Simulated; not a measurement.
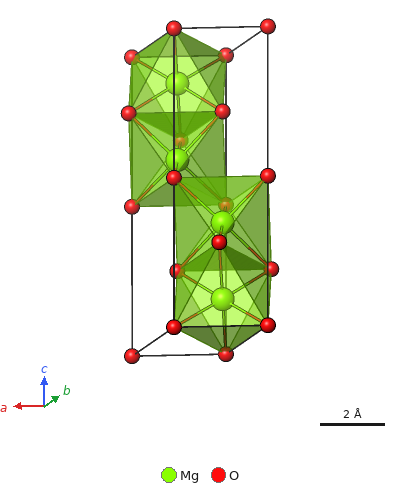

Figure 1. The structure (polyhedral view of the cell of the calculation, seen at an oblique angle; polyhedra are completed across the faces of the cell).

Phonon calculation, with input and output: MgO

The run: phonon calculation of MgO (P6₃/mmc, 8 atoms in the cell). Method and program: DFT PBE, scalar-relativistic, plane waves, PAW, no spin polarisation.

The structure was made by a generator, so it may or may not be a known phase.

**The input**
```yaml
crystal:
  lattice:
    - [2.982046845, -2.89e-08, 0.0]
    - [-1.4910233975, 2.5825283375, 0.0]
    - [0.0, 0.0, 10.0787171083]
  atoms:
    - { symbol: Mg, position: [0.6666666667, 0.3333333333, 0.8780528747] }
    - { symbol: Mg, position: [0.3333333333, 0.6666666667, 0.1219471253] }
    - { symbol: Mg, position: [0.3333333333, 0.6666666667, 0.3780528747] }
    - { symbol: Mg, position: [0.6666666667, 0.3333333333, 0.6219471253] }
    - { symbol: O, position: [0.0, 0.0, 0.0] }
    - { symbol: O, position: [0.0, 0.0, 0.5] }
    - { symbol: O, position: [0.6666666667, 0.3333333333, 0.25] }
    - { symbol: O, position: [0.3333333333, 0.6666666667, 0.75] }
basis:
  ecutwfc: 420
kpoints:
  mp_grid: { grid: [12, 12, 4] }
hamiltonian:
  xc: pbe
scf:
  occupations: { method: fixed }
output:
  eigenvalues: true
phonons:
  method: dfpt
  dielectric: true
  rigid_motions: translations
  eigenvectors: true
  qmesh: [3, 3, 1]
  temperatures: { t_max: 1000, t_step: 100 }
  qpath:
    path:
      - [[0.0, 0.0, 0.0], [0.5, 0.0, 0.0], [0.33333333, 0.33333333, 0.0], [0.0, 0.0, 0.0], [0.0, 0.0, 0.5], [0.5, 0.0, 0.5], [0.33333333, 0.33333333, 0.5], [0.0, 0.0, 0.5]]
      - [[0.5, 0.0, 0.5], [0.5, 0.0, 0.0]]
      - [[0.33333333, 0.33333333, 0.5], [0.33333333, 0.33333333, 0.0]]
    npoints: 8
```

Hardware: 4 threads of Arm Neoverse V1, 24 GiB of memory available, shared host.

Command:
```bash
dft run input.yaml --threads 4 --pin off --max-ram 8192MiB --backend cpu --events-out ev --progress --plain --runs-dir out
```

**What the program printed**
```
Warning: phonons: the dynamical matrix that this run interpolates holds no multipole term above the dipole-dipole one, and a site of this crystal is no centre of inversion, so its interpolated transverse optical and acoustic branches and sound speeds can stay off near Gamma, and the density of states and the thermodynamics with them. What a run solves at a wave vector of phonons.qpoints, Gamma apart, where the deck admits one, is free of this, and under fd what a larger phonons.supercell samples
Engine: dft, aarch64-unknown-linux-gnu
Pseudopotentials: kind: paw
Pseudopotential: Mg, paw, valence charge 10, recommended cutoff 420 eV (normal), Mg.paw
Pseudopotential: O, paw, valence charge 6, recommended cutoff 420 eV (normal), O.paw
Functional definition: PBE
  parameter kappa = 0.804
  parameter beta = 0.06672455060314922
  exchange = pbe_x(kappa = kappa, mu = beta*pi^2/3)
  correlation = pbe_c(beta = beta)
Crystal: 8 atoms, lattice volume = 77.618 Å³
Basis set: ecut = 420 eV, 1497 PW (Γ), exchange–correlation on 40×40×144 points (8 copies of the dense FFT grid, shifted against one another)
Bands: 40, of which v1, the nominal top of the filled ones, is band 32 counted from 1 (31 counted from 0)
Symmetry: 24 space group operations
k-points: 164 of 576 (irreducible under 2 space group operations, time reversal used)
Non-local potential: Mg, projectors of the file, l = 0: 3, l = 1: 2, l = 2: 1
Non-local potential: O, projectors of the file, l = 0: 2, l = 1: 2, l = 2: 1
PAW form: soft (Blöchl's): semilocal exchange-correlation on the pseudo side does not see the compensation charge
PAW one-centre angular grid: Mg, 110 points (default); XC on 64 Gauss nodes
PAW one-centre angular grid: O, 110 points (default); XC on 64 Gauss nodes
Initial density: superposition of atomic densities (neutral atoms: chi_scale 0, normalization atom), corrected by the library's trained network
Initial wavefunctions: pseudopotential atomic-orbital guess
Functional: x = pbe(κ = 0.804, μ = 0.2195149727645171), c = pbe(β = 0.06672455060314922)
SCF iter   1: F=—  HF=-9975.949960 eV  |F-HF|=—  |Δ(HF+E_count)|=         —  Δρ=1.11e-3  dr2=5.40e-4  ethr=1.77e-3  ⟨swp⟩=4.8  Hψ=23878  notcnv=0  defer=940
preconditioner: auto → Resta (q_TF=auto, 2.642 Å⁻¹)  ε∞=3.3  [insulator: Δε(μ)=4.156 eV  Ē_g=15.572 eV  n_scr=26 (ndim 8)  ℏωp=23.8 eV  f_vac=0.000  ε∞_Penn≈3.3]
SCF iter   2: F=—  HF=-9975.949778 eV  |F-HF|=—  |Δ(HF+E_count)|=   1.83e-4  Δρ=4.84e-4  dr2=6.98e-5  ethr=8.44e-7  ⟨swp⟩=2.1  Hψ=13333  notcnv=0  defer=984
SCF iter   3: F=—  HF=-9975.949917 eV  |F-HF|=—  |Δ(HF+E_count)|=   1.40e-4  Δρ=2.39e-4  dr2=2.03e-5  ethr=1.09e-7  ⟨swp⟩=2.0  Hψ=7690  notcnv=0  defer=920
SCF iter   4: F=—  HF=-9975.949965 eV  |F-HF|=—  |Δ(HF+E_count)|=   4.78e-5  Δρ=5.20e-5  dr2=2.13e-6  ethr=3.17e-8  ⟨swp⟩=2.0  Hψ=8723  notcnv=0  defer=733
SCF iter   5: F=—  HF=-9975.949966 eV  |F-HF|=—  |Δ(HF+E_count)|=   6.00e-7  Δρ=1.96e-5  dr2=1.78e-7  ethr=3.32e-9  ⟨swp⟩=2.0  Hψ=8506  notcnv=0  defer=500
SCF iter   6: F=—  HF=-9975.949966 eV  |F-HF|=—  |Δ(HF+E_count)|=   2.42e-7  Δρ=4.93e-6  dr2=1.40e-8  ethr=2.79e-10  ⟨swp⟩=2.0  Hψ=10152  notcnv=0  defer=500
SCF iter   7: F=—  HF=-9975.949966 eV  |F-HF|=—  |Δ(HF+E_count)|=   3.50e-9  Δρ=8.40e-7  dr2=5.99e-10  ethr=2.19e-11  ⟨swp⟩=3.0  Hψ=11309  notcnv=0  defer=500
SCF iter   8: F=—  HF=-9975.949966 eV  |F-HF|=—  |Δ(HF+E_count)|=  4.55e-11  Δρ=4.33e-7  dr2=1.24e-10  ethr=1.00e-12  ⟨swp⟩=11.7  Hψ=41283  notcnv=0
SCF iter   9: F=-9975.949966 eV  HF=-9975.949966 eV  |F-HF|=1.82e-12  |Δ(HF+E_count)|=  1.82e-11  Δρ=4.92e-8  dr2=1.82e-12  ethr=1.00e-12  ⟨swp⟩=5.3  Hψ=25745  notcnv=0
SCF 1 converged in 9 iterations: F = -9975.949966 eV  dr2 = 1.82e-12
  greatest PAW one-centre occupation: 1.000 electrons in one spin orbital (limit 2), on the Mg atom at site 3 (counted from 0), in its partial waves of l = 0
DFPT response loops at Γ: preconditioner auto → Resta (q_TF=auto, 2.642 Å⁻¹)  ε∞=3.8 (no band partly filled); β = 1.00, the filter's whole step (`scf.mixing.beta` (0.50) is not read by the response loops at its default; to damp them type it under 1.00, their step now; it binds the ground state too); Broyden in place of MSR1
NSCF: frozen V_eff on 57 k-points
NSCF: frozen V_eff on 624 k-points
DFPT response loops at q = (0, 0.3333333333333333, 0) (fractional): mixed as the last ones told, above
NSCF: frozen V_eff on 600 k-points
DFPT response loops at q = (0.3333333333333333, 0.3333333333333333, 0) (fractional): preconditioner auto → none (the input reference at scf.mixing.eps_inf says where Resta's filter doesn't serve); β = 0.50; Broyden in place of MSR1
SCF converged after 9 iterations
Free energy (F): -9975.949966 eV
Harris-Foulkes:  -9975.949966 eV  (|F-HF|=1.82e-12)
Internal energy: -9975.949966 eV  (E = F + TS)
E sigma→0 (E₀):  -9975.949966 eV
Fermi energy:    7.874720 eV
--- Per-component energies (eV) ---
  E_band       = -1204.400039
  E_kinetic    = 1019.210973
  E_local      = -6534.961481  (includes V_loc(G=0)·N_el)
  E_nonlocal   = 571.077528
  E_hartree    = 2264.576532
  E_xc         = -419.875891
  E_vxc        = -537.971414  (∫ρ·V_xc dr)
  E_paw        = -1800.361986  (= ΣΔE_a)
  E_vpaw       = -250.918540  (= ΣTr[D̂ρ^β])
  E_aug_tail   = 0.009857  (compensation charges beyond the density's cutoff)
  E_ewald      = -5075.625498
  E_smearing   = -0.000000  (= −TS)
  E_closure    = -0.000000  (closes the sum)
  Σ components = -9975.949966   (vs F -9975.949966, Δ=0.00e0)
--- Band table (eV; the first three rows and the last of 164) ---
  k-point 0: bands = ["-64.8501", "-64.8462", "-64.8415", "-64.8376", "-31.6779", "-31.6381", "-31.5966", "-31.5763", "-31.5763", "-31.5724", "-31.5724", "-31.5682", "-31.5682", "-31.5643", "-31.5643", "-31.5562", "-9.4508", "-9.1275", "-8.6036", "-8.1946", "3.1105", "4.7831", "5.1028", "7.0738", "7.0738", "7.1732", "7.1732", "7.5043", "7.7580", "7.7580", "7.8747", "7.8747", "12.0400", "14.3314", "14.5634", "15.5762", "19.5282", "19.5488", "20.0249", "21.7514"]
  k-point 1: bands = ["-64.8497", "-64.8471", "-64.8406", "-64.8380", "-31.6739", "-31.6475", "-31.5871", "-31.5759", "-31.5759", "-31.5733", "-31.5733", "-31.5673", "-31.5673", "-31.5647", "-31.5647", "-31.5603", "-9.4172", "-9.1993", "-8.5195", "-8.2409", "3.2406", "4.1916", "5.7770", "7.0866", "7.0866", "7.1563", "7.1563", "7.2351", "7.7774", "7.7774", "7.8596", "7.8596", "12.3056", "13.7097", "15.0254", "15.5331", "19.4511", "19.4889", "20.3376", "21.4965"]
  k-point 2: bands = ["-64.8485", "-64.8485", "-64.8391", "-64.8391", "-31.6627", "-31.6627", "-31.5748", "-31.5748", "-31.5748", "-31.5748", "-31.5717", "-31.5717", "-31.5658", "-31.5658", "-31.5658", "-31.5658", "-9.3238", "-9.3238", "-8.3649", "-8.3649", "3.6157", "3.6157", "6.5809", "6.5809", "7.1196", "7.1196", "7.1196", "7.1196", "7.8209", "7.8209", "7.8209", "7.8209", "12.9452", "12.9452", "15.3717", "15.3717", "19.4255", "19.4255", "20.9247", "20.9247"]
  k-point 163: bands = ["-64.8426", "-64.8426", "-64.8341", "-64.8341", "-31.6472", "-31.6472", "-31.6269", "-31.6269", "-31.6118", "-31.6118", "-31.6004", "-31.6004", "-31.5892", "-31.5892", "-31.5643", "-31.5643", "-8.3471", "-8.3471", "-7.7781", "-7.7781", "3.9879", "3.9879", "4.4462", "4.4462", "5.3469", "5.3469", "6.0185", "6.0185", "6.1972", "6.1972", "6.8912", "6.8912", "16.7482", "16.7482", "17.9565", "17.9565", "19.0746", "19.0746", "19.2949", "19.2949"]
--- Phonons (Γ-DFPT): 6 representative perturbations + reference, on 164 of 576 k-points (Σ response iterations 21) ---
  k mesh reduced under 2 symmetry operations, with k and −k counted as one. Each operation leaves every solved perturbation unchanged. A smaller set is not considered because the run solves the response to a homogeneous field
  ASR residual: 3.265e-5 → 0.000e0 eV/Å²; symmetrization residual: 5.281e-6 eV/Å²
  ASR residual per site (eV/Å²): 2.58e-5 2.58e-5 2.58e-5 2.58e-5 3.26e-5 3.26e-5 1.52e-5 1.52e-5
  Γ frequencies (cm⁻¹): 0.00 0.00 0.00 111.28 111.28 173.54 173.54 216.15 216.15 316.11 316.15 316.15 329.10 329.10 346.19 360.73 361.11 361.11 365.09 365.09 541.33 565.54 634.07 667.23
  ε∞ (high-frequency dielectric tensor):
        3.235930     0.000000     0.000000
        0.000000     3.235930    -0.000000
        0.000000    -0.000000     3.275403
  ε⁰ (static dielectric tensor: ions relaxed, cell fixed):
       11.620759     0.000000    -0.000000
        0.000000    11.620759    -0.000000
       -0.000000    -0.000000    11.391013
  ε⁰ − ε∞ (ionic part):
        8.384828     0.000000    -0.000000
        0.000000     8.384828    -0.000000
       -0.000000    -0.000000     8.115610
  softest optical mode at Γ: 111.28 cm⁻¹; the repairs (sum rule, projections) moved no ω² at Γ by more than (1.65 cm⁻¹)²
  Born effective charges Z* (e; rows j = field, columns β = displacement):
    site 0:
         1.99158    0.00000    0.00000
         0.00000    1.99158   -0.00000
         0.00000   -0.00000    2.00864
    site 1:
         1.99158    0.00000   -0.00000
         0.00000    1.99158   -0.00000
         0.00000   -0.00000    2.00864
    site 2:
         1.99158    0.00000   -0.00000
         0.00000    1.99158    0.00000
        -0.00000    0.00000    2.00864
    site 3:
         1.99158    0.00000    0.00000
         0.00000    1.99158    0.00000
        -0.00000    0.00000    2.00864
    site 4:
        -1.99442   -0.00000    0.00000
        -0.00000   -1.99442   -0.00000
         0.00000    0.00000   -2.00652
    site 5:
        -1.99442   -0.00000   -0.00000
        -0.00000   -1.99442    0.00000
         0.00000   -0.00000   -2.00652
    site 6:
        -1.98875   -0.00000    0.00000
        -0.00000   -1.98875   -0.00000
         0.00000    0.00000   -2.01076
    site 7:
        -1.98875   -0.00000    0.00000
        -0.00000   -1.98875   -0.00000
         0.00000   -0.00000   -2.01076
  Z* charge neutrality: 2.340e-5 e pre-enforcement
  k-mesh period / interband length: 35.8 Å / 1.53 Å = 23.32 at k = (0.0000, 0.0000, 0.0000), direct gap 4.165 eV — 14 or more, which is no proof of convergence
  optical modes at Γ without the LO–TO term, one row a degenerate level:
      ω (cm⁻¹)  modes    IR ((D/Å)²/amu)
        111.28      2             0.0000
        173.54      2             0.0000
        216.15      2             0.0000
        316.11      1             0.0000
        316.15      2            16.3948
        329.10      2             0.0000
        346.19      1             0.0000
        360.73      1            38.3062
        361.11      2             0.0000
        365.09      2            59.4821
        541.33      1             0.2849
        565.54      1             0.0000
        634.07      1             0.0000
        667.23      1             0.0000
  optical modes at Γ + LO–TO along q̂ = [1.0000, 0.0000, 0.0000]:
      ω (cm⁻¹)  modes    IR ((D/Å)²/amu)
        111.28      2             0.0000
        173.54      2             0.0000
        216.15      2             0.0000
        316.11      1             0.0000
        316.15      1             8.1974
        326.50      1             0.0611
        329.10      2             0.0000
        346.19      1             0.0000
        360.73      1            38.3062
        361.11      2             0.0000
        365.09      1            29.7411
        541.33      1             0.2849
        565.54      1             0.0000
        634.07      1             0.0000
        667.23      1             0.0000
        669.93      1            37.8774
  optical modes at Γ + LO–TO along q̂ = [0.0000, 1.0000, 0.0000]:
      ω (cm⁻¹)  modes    IR ((D/Å)²/amu)
        111.28      2             0.0000
        173.54      2             0.0000
        216.15      2             0.0000
        316.11      1             0.0000
        316.15      1             8.1974
        326.50      1             0.0611
        329.10      2             0.0000
        346.19      1             0.0000
        360.73      1            38.3062
        361.11      2             0.0000
        365.09      1            29.7411
        541.33      1             0.2849
        565.54      1             0.0000
        634.07      1             0.0000
        667.23      1             0.0000
        669.93      1            37.8774
  optical modes at Γ + LO–TO along q̂ = [0.0000, 0.0000, 1.0000]:
      ω (cm⁻¹)  modes    IR ((D/Å)²/amu)
        111.28      2             0.0000
        173.54      2             0.0000
        216.15      2             0.0000
        316.11      1             0.0000
        316.15      2            16.3948
        329.10      2             0.0000
        346.19      1             0.0000
        361.11      2             0.0000
        365.09      2            59.4821
        539.12      1             0.2755
        565.54      1             0.0000
        634.07      1             0.0000
        667.23      1             0.0000
        675.48      1            38.3156
--- Phonons (arbitrary-q DFPT): 3 irreducible q on the 3×3×1 mesh ---
  q = [0.0000, 0.0000, 0.0000] (star 1, of the zone-centre solve; hermiticity 4.24e-7, symmetrization 1.03e-7): -0.00 0.00 0.00 111.28 111.28 173.54 173.54 216.15 216.15 316.11 316.15 316.15 329.10 329.10 346.19 360.73 361.11 361.11 365.09 365.09 541.33 565.54 634.07 667.23
  q = [0.0000, 0.3333, 0.0000] (star 6, 9 solved perturbations in 2574 linear systems a pass and spin channel, the states on 312 of 576 k-point pairs; hermiticity 5.32e-6, symmetrization 9.65e-8): 185.91 212.16 212.78 244.05 249.51 265.55 328.17 335.92 336.42 349.36 351.58 353.51 364.87 385.98 399.83 400.46 404.30 415.93 454.14 480.02 481.26 555.43 561.45 617.37
  q = [0.3333, 0.3333, 0.0000] (star 2, 6 solved perturbations in 1151 linear systems a pass and spin channel, the states on 300 of 576 k-point pairs; hermiticity 1.03e-5, symmetrization 1.61e-6): 245.57 245.57 314.64 329.95 335.19 335.19 363.10 363.10 364.19 364.19 372.85 387.64 394.31 415.53 415.53 418.87 441.73 441.73 473.74 492.37 492.37 493.22 496.34 496.34
  sum rule: each row above includes the acoustic sum rule's correction from the zone centre's row sums; it moved no ω² by more than (0.74 cm⁻¹)²
  mesh force constants: q→R imaginary residual 0.00e0; ASR residual 3.265e-5 → 0.000e0 eV/Å²; symmetrization residual 1.243e-14 eV/Å²
  interpolated dispersion: 76 rows × 24 modes
  density of states and harmonic sums: on the 24×24×6 q-mesh, interpolated from the force constants of a 3×3×1 supercell (with the dipole–dipole term)
  largest difference from the sums on the solved wave vectors: F 4.65e-2 eV, S 7.57e-5 and C_V 2.81e-5 eV/K
  zero-point energy: 0.554212 eV/cell   skipped modes (ω ≤ 0): 3   left out of the sums: 3.62e-5 of the cell's modes: C_V's classical limit lies that fraction below 3 k_B per atom; for a crystal, a wire or a layer, F and S can be off by more, and a phonons.interpolated_qmesh denser along its periods is the remedy for the sampling
```

**File phthermo.tsv**
```
# format = dft-phthermo/1
# interpolated_qmesh = 24 24 6
# force_constants_supercell = 3 3 1
# non_analytic_term = included (the dipole-dipole term of the run's Born effective charges and high-frequency dielectric tensor (where they are solved with the displacements' responses and are means over more operations than the force constants, of those that the k mesh gives, averaged as the force constants are; where they are of points inside a basis, what they differ from the k mesh's own by stays in what lies between the sampled wave vectors) is in the interpolated dynamical matrix, and no dipole-quadrupole or higher term is, so what lies between sampled wave vectors stays as converged as the mesh, the term itself as its tensors are in theirs, and near GAMMA the transverse optical and acoustic branches of a crystal with a site that is no centre of inversion can stay off; a row of a path at GAMMA holds the limit along its piece of the path (the whole path, where it does not jump; a piece that never leaves GAMMA stands at zero macroscopic field), a row of a mesh at GAMMA stands at zero macroscopic field with that point's weight, and on a cell with vacuum the term is the periodic stack's, or with phonons.isolated the sheet's or wire's own, and can move a branch further from a solve)
# zero_point_energy_ev = 5.5421174799e-1
# n_skipped_modes = 3
# share_of_modes_left_out = 3.6168981481e-5
# rigid_motions_known_by = declared
# t_k	f_vib_ev	s_ev_per_k	c_v_ev_per_k
0.0000	5.5421174799e-1	0.0000000000e0	0.0000000000e0
100.0000	5.5065334237e-1	1.4424518705e-4	4.0205216860e-4
200.0000	5.1067392642e-1	6.8530413179e-4	1.1866216882e-3
300.0000	4.1326735010e-1	1.2512602948e-3	1.5809924118e-3
400.0000	2.6324963217e-1	1.7349085152e-3	1.7689524544e-3
500.0000	6.8864214440e-2	2.1413726953e-3	1.8681898597e-3
600.0000	-1.6301858176e-1	2.4875182927e-3	1.9258664790e-3
700.0000	-4.2709852923e-1	2.7873086330e-3	1.9620324738e-3
800.0000	-7.1927925054e-1	3.0509740927e-3	1.9860918285e-3
900.0000	-1.0363383839e0	3.2859261418e-3	2.0028617298e-3
1000.0000	-1.3756903424e0	3.4976093884e-3	2.0149971972e-3
```

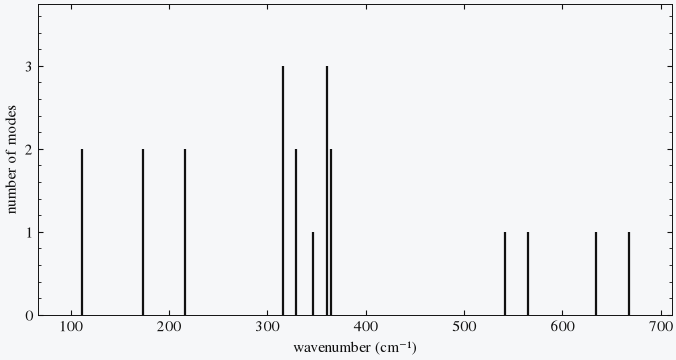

Figure 2. Optical phonons at the zone centre (no LO–TO term); neighbouring modes closer than 3 cm⁻¹ are counted in one stick. 21 modes from 111 to 667 cm⁻¹, none imaginary.

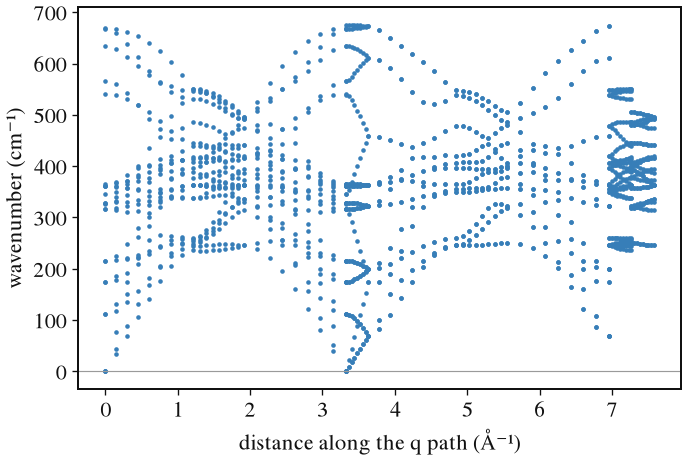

Figure 3. Phonon frequencies along the path of the input (imaginary ones negative). The highest is 676 cm⁻¹; no branch is clearly imaginary on this path.

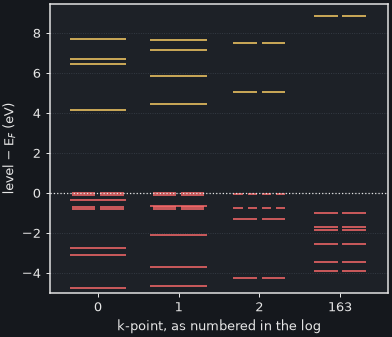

Figure 4. Kohn–Sham levels near the Fermi level (dotted) at the few k-points that the log prints; levels within 0.02 eV of each other stand side by side. Among these points the highest filled and lowest empty levels are 4.17 eV apart, which is the gap on the mesh.

**Results in brief**

| quantity | value |
| --- | --- |
| outcome | converged |
| space group (tolerance 0.01 Å) | P6₃/mmc (194) |
| electrons treated | 64 |
| free energy | −9975.9500 eV |
| Fermi energy | 7.875 eV |
| gap on the k-point mesh | 4.17 eV |
| ε∞ (xx, yy, zz) | 3.24, 3.24, 3.28 |
| Born charges (mean of the diagonal) | O5, O6 (−2.00 e); all 4 Mg atoms (2.00 e); O7, O8 (−2.00 e) |
| wall time | 7.7 min (CPU time 30 min) |
| peak memory | 2.4 GiB |
